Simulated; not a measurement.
# Nb2C: a changed input and its effect

System: Nb2C (P4/mmm, 3 atoms in the cell).
Method of the first run: DFT PBE, scalar-relativistic, plane waves, PAW, spin-polarised.

The structure was made by a generator, so it may or may not be a known phase. Text and figures count atoms from 1; the logs count them from 0 in places.

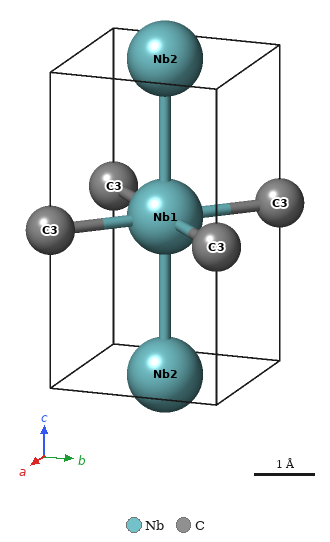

The input geometry (ball-and-stick view of the cell of the calculation, seen slightly off an axis; atoms are numbered from 1 in the order of the input).

Input file, the first run:
```yaml
crystal:
  lattice:
    - [3.0119342689, 0.0, 0.0]
    - [0.0, 3.0119342689, 0.0]
    - [0.0, 0.0, 5.5540934236]
  atoms:
    - { symbol: Nb, position: [0.5, 0.5, 0.5], spin: 1.0 }
    - { symbol: Nb, position: [0.5, 0.5, 0.0], spin: 1.0 }
    - { symbol: C, position: [0.0, 0.0, 0.5] }
basis:
  ecutwfc: 420
kpoints:
  mp_grid: { grid: [6, 6, 4] }
hamiltonian:
  xc: pbe
scf:
  occupations: { method: gaussian, width: 0.1 }
  lower_state_search: "off"
output:
  forces: true
  stress: true
  eigenvalues: true
  populations: true
magnetization:
  spin_polarized: true
```

Launched with:
```bash
dft run input.yaml --threads 1 --pin off --max-ram 2560MiB --backend cpu --events-out ev --progress --plain --runs-dir out
```

Hardware: 1 thread of Arm Neoverse V2, 24 GiB of memory available, shared host.

Output, shortened to warnings, some set-up lines, iterations and results (the first run):
```
WARN: the starting moments were not kept: the SCF closed with an absolute magnetisation of 9.9e-5 μB, where they sum to 2 μB in size (2 sites). That is at most 0.1 of that sum. Measured as dr2_m measures the in/out step, that magnetisation stands 1.5e-9 eV from none, at or under the dr2_threshold of 1.0e-7 eV: it is no larger than a step whose dr2_m would equal this threshold. The system may hold …
Basis set: ecut = 420 eV, 987 PW (Γ), exchange–correlation on 48×48×80 points (8 copies of the dense FFT grid, shifted against one another)
Symmetry: 16 space group operations
k-points: 30 of 144
Initial density: superposition of atomic densities (chi_scale 0.1, normalization cell, long waves kept (reshape's long-wave potential 0.06 eV rms))
[...]
SCF iter   1: F=—  HF=-9354.665300 eV  |F-HF|=—  |Δ(HF+E_count)|=         —  Δρ=7.82e-2 (↑7.82e-2 ↓5.43e-2)  dr2=1.05e1  dr2_m=5.93e-1  M=0.442 μB ∫|m|=0.487 μB  β_m=0.30  …
SCF iter   2: F=—  HF=-9353.250049 eV  |F-HF|=—  |Δ(HF+E_count)|=    1.42e0  Δρ=4.61e-2 (↑4.61e-2 ↓3.07e-2)  dr2=2.33e0  dr2_m=2.88e-1  M=0.468 μB ∫|m|=0.490 μB  β_m=0.30  …
SCF iter   3: F=—  HF=-9352.926049 eV  |F-HF|=—  |Δ(HF+E_count)|=   3.24e-1  Δρ=2.29e-2 (↑2.29e-2 ↓2.13e-2)  dr2=2.13e-1  dr2_m=1.35e-1  M=0.498 μB ∫|m|=0.543 μB  β_m=0.30  …
SCF iter   4: F=—  HF=-9352.936917 eV  |F-HF|=—  |Δ(HF+E_count)|=   1.09e-2  Δρ=1.55e-2 (↑1.55e-2 ↓1.23e-2)  dr2=6.67e-2  dr2_m=7.58e-2  M=0.440 μB ∫|m|=0.480 μB  β_m=0.30  …
SCF iter   5: F=—  HF=-9352.943523 eV  |F-HF|=—  |Δ(HF+E_count)|=   6.61e-3  Δρ=9.57e-3 (↑9.44e-3 ↓9.57e-3)  dr2=4.08e-3  dr2_m=4.07e-2  M=0.414 μB ∫|m|=0.451 μB  β_m=0.30  …
[... 11 lines ...]
SCF iter  17: F=-9352.965970 eV  HF=-9352.965970 eV  |F-HF|=9.38e-9  |Δ(HF+E_count)|=   9.47e-7  Δρ=5.95e-6 (↑3.81e-6 ↓5.95e-6)  dr2=4.36e-9  dr2_m=1.02e-8  M=0.007 μB …
SCF iter  18: F=-9352.965970 eV  HF=-9352.965970 eV  |F-HF|=1.40e-9  |Δ(HF+E_count)|=   2.10e-7  Δρ=2.38e-6 (↑1.76e-6 ↓2.38e-6)  dr2=9.64e-10  dr2_m=1.69e-9  M=0.003 μB …
SCF iter  19: F=-9352.965970 eV  HF=-9352.965970 eV  |F-HF|=3.64e-11  |Δ(HF+E_count)|=   4.60e-8  Δρ=3.71e-7 (↑3.71e-7 ↓3.38e-7)  dr2=7.85e-11  dr2_m=4.00e-11  M=0.000 μB …
SCF iter  20: F=-9352.965970 eV  HF=-9352.965970 eV  |F-HF|=1.82e-12  |Δ(HF+E_count)|=  9.28e-11  Δρ=1.42e-7 (↑1.10e-7 ↓1.42e-7)  dr2=7.02e-12  dr2_m=6.23e-12  M=-0.000 μB …
SCF 1 converged in 20 iterations: F = -9352.965970 eV  dr2 = 7.02e-12
SCF converged after 20 iterations
Magnetization: -0.0001 μB (15.0000 up, 15.0000 down)
Absolute magnetization: 0.0001 μB (∫|ρ↑−ρ↓|, with the PAW one-centre terms)
Spin contamination: 0.0000 ħ² per cell (⟨S²⟩ above its minimum at these occupations)
Per-site moments (μB) at R_I (Å): [(-2.130264046091339e-6, 0.8785256477362763), (-6.1098558446458e-5, 1.1455317686175002), (-1.5347225843308408e-7, 0.8785256477362763)]
Free energy (F): -9352.965970 eV
Harris-Foulkes:  -9352.965970 eV  (|F-HF|=1.82e-12)
Internal energy: -9352.945189 eV  (E = F + TS)
E sigma→0 (E₀):  -9352.955580 eV
Entropy (-TS):   -0.020780 eV (-6.927 meV/atom)
Fermi energy:    13.950853 eV
--- Per-component energies (eV) ---
  E_band       = -223.961790
  E_kinetic    = 872.795784
  E_local      = -1856.014808  (includes V_loc(G=0)·N_el)
  E_nonlocal   = 267.669817
  E_hartree    = 597.373882
  E_xc         = -396.836924
  E_vxc        = -482.343710  (∫ρ·V_xc dr)
  E_paw        = -6245.244476  (= ΣΔE_a)
  E_vpaw       = -220.816629  (= ΣTr[D̂ρ^β])
  E_aug_tail   = 0.000022  (compensation charges beyond the density's cutoff)
  E_ewald      = -2592.688485
  E_smearing   = -0.020780  (= −TS)
  E_closure    = -0.000000  (closes the sum)
  Σ components = -9352.965970   (vs F -9352.965970, Δ=0.00e0)
--- Forces (eV/Å), atoms counted from 1 ---
  atom   1  Nb     0.00000000    -0.00000000     0.00000000
  atom   2  Nb     0.00000000     0.00000000     0.00000000
  atom   3  C     -0.00000000    -0.00000000     0.00000000
  max |Σ_I F_I| component: 2.05e-29 eV/Å
--- Stress (GPa, compression-positive) ---
       -0.287135       0.000000       0.000000
        0.000000      -0.287135       0.000000
        0.000000       0.000000       0.128986
  P = ⅓ Tr σ = -0.1484 GPa (-1.484 kbar)
--- Löwdin populations: 3 sites ---
  site symbol       q [e]    m [muB]
     0     Nb     12.6071    -0.0000
     1     Nb     12.7904    -0.0001
     2      C      4.5138     0.0000
  spilling = 0.002956 (of n_electrons = 30.000000)
```

The input of the second run differs as follows (lines with − go, lines with + come):
```diff
-    - [3.0119342689, 0.0, 0.0]
-    - [0.0, 3.0119342689, 0.0]
-    - [0.0, 0.0, 5.5540934236]
+    - [3.29272934, 0.0, 0.0]
+    - [0.0, 3.29272934, 0.0]
+    - [0.0, 0.0, 5.03120738]
-    - { symbol: Nb, position: [0.5, 0.5, 0.5], spin: 1.0 }
-    - { symbol: Nb, position: [0.5, 0.5, 0.0], spin: 1.0 }
+    - { symbol: Nb, position: [0.5, 0.5, 0.5] }
+    - { symbol: Nb, position: [0.5, 0.5, 0.0] }
-  populations: true
-magnetization:
-  spin_polarized: true
```

Predict how the results change.

With the same functional and potentials, the second run lies 378.6 meV per atom higher. The pressure goes from −0.15 to −15.70 GPa. The volume per atom goes from 16.80 to 18.18 Å³. The SCF takes 7 iterations against 20. The plane waves at Γ go from 987 to 1073. The two runs start from different initial densities, which also moves the count.

Output, shortened to warnings, some set-up lines, iterations and results (the second run):
```
Basis set: ecut = 420 eV, 1073 PW (Γ), exchange–correlation on 48×48×72 points (8 copies of the dense FFT grid, shifted against one another)
Symmetry: 16 space group operations
k-points: 30 of 144
Initial density: superposition of atomic densities (neutral atoms: chi_scale 0, normalization atom), corrected by the library's trained network
[...]
SCF iter   1: F=—  HF=-9351.852258 eV  |F-HF|=—  |Δ(HF+E_count)|=         —  Δρ=1.41e-2  dr2=1.64e-1  ethr=1.77e-3  ⟨swp⟩=4.9  Hψ=2517  notcnv=0
SCF iter   2: F=—  HF=-9351.831483 eV  |F-HF|=—  |Δ(HF+E_count)|=   2.08e-2  Δρ=6.72e-3  dr2=1.33e-2  ethr=5.46e-4  ⟨swp⟩=1.6  Hψ=831  notcnv=0  defer=1
SCF iter   3: F=—  HF=-9351.830306 eV  |F-HF|=—  |Δ(HF+E_count)|=   1.18e-3  Δρ=3.28e-3  dr2=3.36e-3  ethr=4.44e-5  ⟨swp⟩=1.1  Hψ=570  notcnv=0  defer=1
SCF iter   4: F=—  HF=-9351.830048 eV  |F-HF|=—  |Δ(HF+E_count)|=   2.58e-4  Δρ=4.33e-4  dr2=1.07e-4  ethr=1.12e-5  ⟨swp⟩=2.1  Hψ=898  notcnv=0  defer=1
SCF iter   5: F=—  HF=-9351.830076 eV  |F-HF|=—  |Δ(HF+E_count)|=   2.79e-5  Δρ=1.03e-4  dr2=4.11e-6  ethr=3.56e-7  ⟨swp⟩=2.3  Hψ=749  notcnv=0  defer=1
SCF iter   6: F=—  HF=-9351.830078 eV  |F-HF|=—  |Δ(HF+E_count)|=   2.06e-6  Δρ=1.90e-5  dr2=2.42e-7  ethr=1.37e-8  ⟨swp⟩=2.1  Hψ=731  notcnv=0  defer=1
SCF iter   7: F=-9351.830078 eV  HF=-9351.830078 eV  |F-HF|=9.82e-11  |Δ(HF+E_count)|=   7.40e-8  Δρ=5.52e-6  dr2=2.22e-8  ethr=3.33e-10  ⟨swp⟩=4.6  Hψ=1878  notcnv=0
SCF 1 converged in 7 iterations: F = -9351.830078 eV  dr2 = 2.22e-8
SCF converged after 7 iterations
Free energy (F): -9351.830078 eV
Harris-Foulkes:  -9351.830078 eV  (|F-HF|=9.82e-11)
Internal energy: -9351.814814 eV  (E = F + TS)
E sigma→0 (E₀):  -9351.822446 eV
Entropy (-TS):   -0.015265 eV (-5.088 meV/atom)
Fermi energy:    12.536226 eV
--- Per-component energies (eV) ---
  E_band       = -261.070412
  E_kinetic    = 863.493134
  E_local      = -1963.149322  (includes V_loc(G=0)·N_el)
  E_nonlocal   = 269.237577
  E_hartree    = 633.910194
  E_xc         = -393.334438
  E_vxc        = -477.747879  (∫ρ·V_xc dr)
  E_paw        = -6245.278341  (= ΣΔE_a)
  E_vpaw       = -220.726157  (= ΣTr[D̂ρ^β])
  E_aug_tail   = 0.000022  (compensation charges beyond the density's cutoff)
  E_ewald      = -2516.693639
  E_smearing   = -0.015265  (= −TS)
  E_closure    = 0.000000  (closes the sum)
  Σ components = -9351.830078   (vs F -9351.830078, Δ=0.00e0)
--- Forces (eV/Å), atoms counted from 1 ---
  atom   1  Nb     0.00000000     0.00000000     0.00000000
  atom   2  Nb     0.00000000    -0.00000000     0.00000000
  atom   3  C     -0.00000000     0.00000000     0.00000000
  max |Σ_I F_I| component: 6.49e-29 eV/Å
--- Stress (GPa, compression-positive) ---
      -26.192094       0.000000       0.000000
        0.000000     -26.192094       0.000000
        0.000000       0.000000       5.288418
  P = ⅓ Tr σ = -15.6986 GPa (-156.986 kbar)
```

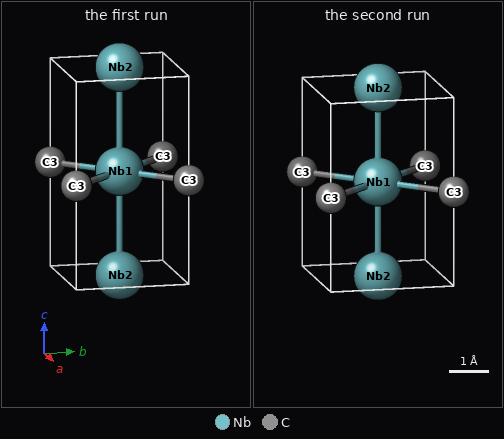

The two input geometries at one scale (ball-and-stick view of the cell of the calculation, seen slightly off an axis). No atom moves by more than 0.005 Å relative to the cell. The drawn cell changes as follows: a = b 3.012 → 3.293 Å (+9.3 %), c 5.554 → 5.031 Å (−9.4 %); the volume changes by +8.3 %. Among the contacts that change: Nb1–Nb1 3.012 → 3.293 Å, Nb1–Nb2 2.777 → 2.516 Å, Nb1–C3 2.130 → 2.328 Å.

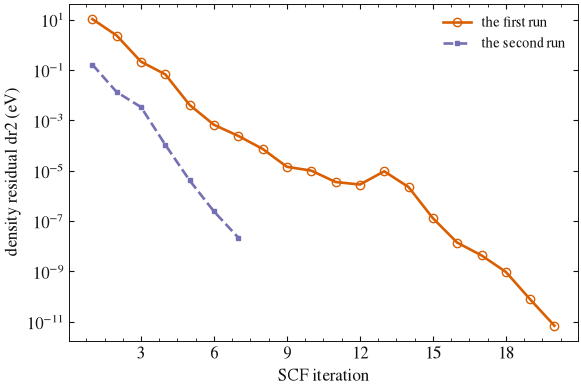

Convergence of the two runs: density residual dr2 against the SCF iteration. The first run takes 20 iterations in all, and the second run takes 7.

The two runs side by side:

```tsv
quantity	the first run	the second run
outcome	converged	converged
free energy per atom (eV)	−3117.6553	−3117.2767
energy per atom, smearing taken to zero (eV)	−3117.6519	−3117.2741
gap on the mesh (eV)	0.00	0.00
net moment of the cell (μB)	0.00	–
absolute moment of the cell (μB)	0.00	–
pressure (GPa)	−0.15	−15.70
volume per atom (Å³)	16.80	18.18
largest force (eV/Å)	0.000	0.000
SCF iterations	20	7
irreducible k-points	30	30
plane waves at Γ	987	1073
wall time (shared host)	7.7 s	1.4 s
```

For the first run: Warnings: starting moments were lost or changed.
